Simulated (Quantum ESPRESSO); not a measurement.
Single-point calculation, with input and output: CdF$_{2}$

The run: single-point calculation of CdF$_{2}$ (Fd-3m, 6 atoms in the cell). Method and program: Kohn-Sham DFT of a periodic cell, PBE with D3(BJ), GBRV 1.5 PBE, no spin polarisation (Quantum ESPRESSO 7.5).

The structure was made by swapping elements on the sites of another compound; it need not be a known phase.

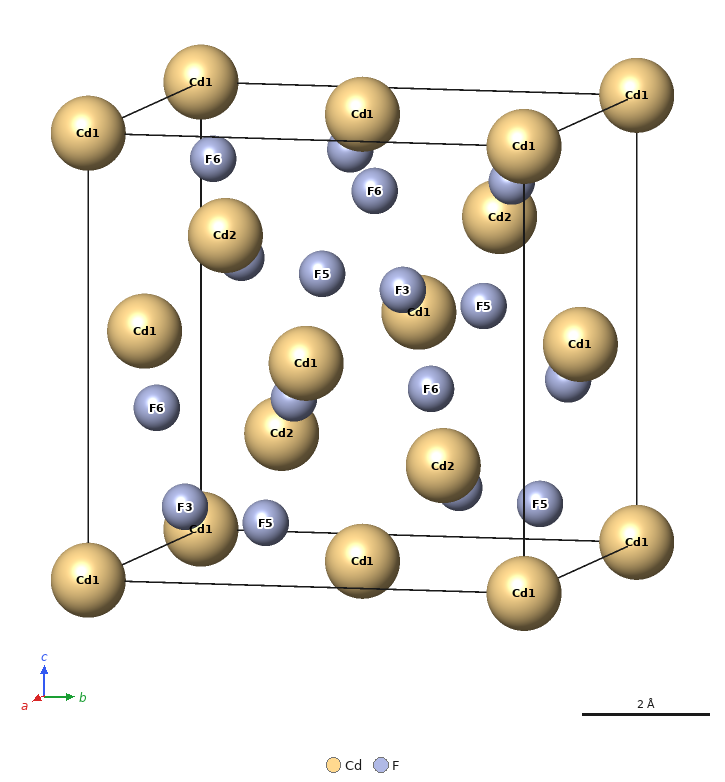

**Figure 1.** The structure as given in the input (ball-and-stick view of the cell 4 times as large as that of the calculation, set on its symmetry axes, seen slightly off an axis; atoms are numbered from 1 in the order of the input). An atom can appear more than once, as a periodic image.

## Input
```python
import numpy as np
from ase.calculators.espresso import Espresso, EspressoProfile
from ase.io import read

atoms = read('POSCAR')

input_data = {
    'control': {'calculation': 'scf', 'prefix': 'pwscf', 'outdir': './tmp', 'tprnfor': True, 'tstress': True, 'disk_io': 'nowf'},
    'system': {'ecutwfc': 45.0, 'ecutrho': 360.0, 'nbnd': 36, 'occupations': 'smearing', 'smearing': 'mv', 'degauss': 0.01469973, 'vdw_corr': 'grimme-d3', 'dftd3_version': 4},
    'electrons': {'conv_thr': 1.2e-09, 'electron_maxstep': 120, 'mixing_beta': 0.2},
}
pseudopotentials = {'F': 'f_pbe_v1.4.uspp.F.UPF', 'Cd': 'cd_pbe_v1.uspp.F.UPF'}
profile = EspressoProfile(command='pw.x', pseudo_dir='pseudo')
dft = Espresso(profile=profile, input_data=input_data, pseudopotentials=pseudopotentials, kpts=(7, 7, 7), koffset=(1, 1, 1))
atoms.calc = dft

print(f'energy {atoms.get_potential_energy():.8f} eV')
print('forces (eV/A)')
print(np.round(atoms.get_forces(), 6))
print('stress (eV/A^3, Voigt)')
print(np.round(atoms.get_stress(), 8))
print(f'Fermi level {dft.get_fermi_level():.4f} eV')
```

## File POSCAR
```
CdF2
1.0
    0.0000000000      3.5658331300      3.5658331300
    3.5658331300      0.0000000000      3.5658331300
    3.5658331300      3.5658331300      0.0000000000
Cd F
2 4
Direct
    0.0000000000      0.0000000000      0.0000000000
    0.2500000000      0.2500000000      0.2500000000
    0.6250000000      0.6250000000      0.6250000000
    0.1250000000      0.6250000000      0.6250000000
    0.6250000000      0.6250000000      0.1250000000
    0.6250000000      0.1250000000      0.6250000000
```

Launch command:
```bash
OMP_NUM_THREADS=1 python run.py
```

## The program's output
```
energy -5764.36482097 eV
forces (eV/A)
[[ 0. -0. -0.]
 [ 0. -0. -0.]
 [-0. -0.  0.]
 [ 0. -0. -0.]
 [ 0.  0. -0.]
 [ 0.  0.  0.]]
stress (eV/A^3, Voigt)
[0.05793207 0.05793207 0.05793207 0.         0.         0.        ]
Fermi level 4.6957 eV
```

## Results in brief

```tsv
quantity	value
outcome	converged
space group (tolerance 0.01 Å)	Fd-3m (227)
electrons treated	52
free energy	−5764.3653 eV
Fermi energy	4.696 eV
gap on the k-point mesh	none (metallic)
pressure	−9.28 GPa
largest force (length of the vector)	under 0.001 eV/Å
hardware	1 thread of Intel Xeon (Granite Rapids), 16 GiB of memory available, shared host
wall time	78 s
peak memory	0.37 GiB
```

Settings noted for this run: kshift set to [1, 1, 1]; mixing_beta set to 0.2. Further notes kept with the run: negative rho. The cell is under a tension of 9.3 GPa at this level, so it is not at its volume of zero pressure.
